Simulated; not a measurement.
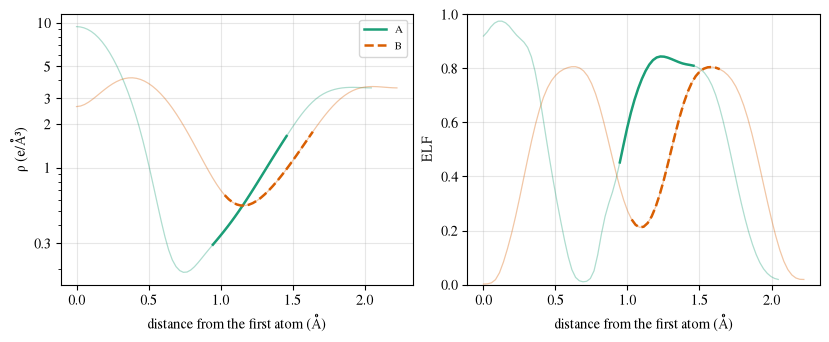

*Li₂ZrN₂. Valence charge density (pseudo) and electron localisation function along straight lines between neighbouring atoms. Thin, pale parts lie inside the atomic spheres.*

Space group P-3m1; a generated structure, not necessarily the stable one; changed on purpose from its base cell (volume × 0.94, shape and atoms relaxed); computed pressure about 9 GPa in this cell.

Computed with DFT PBE, scalar-relativistic, plane waves, PAW.

Core electrons are frozen (PAW), and the valence fields are smoothed inside the atomic spheres.

**Which curve belongs to which contact (Li–N and Zr–N)? The first atom named is at distance zero.**

Curve A: Li–N (2.05 Å): the density is about 0.36 e/Å³ at the midpoint; the ELF peaks at about 0.85 in the valence shell of N, 0.8 Å from its nucleus, and falls to about 0 next to Li: an ionic contact with no shared pair. Curve B: Zr–N (2.22 Å): ρ is about 0.56 e/Å³ halfway; the ELF peaks at about 0.80 in the valence shell of N, 0.6 Å from its nucleus, and drops to about 0.20 between the two atoms (no shared electron pair shows on this line).

Run time: the PBE fixed-volume relaxation behind this (5 atoms in its input) needed 28 s on one thread of Intel Xeon Platinum 8375C (Ice Lake), with a peak memory of 0.46 GiB. Launch command: `dft run input.yaml --threads 1 --pin off --max-ram 2560MiB --backend cpu --events-out ev --progress --plain --runs-dir out`. The host was shared with other jobs. The program was a development build.
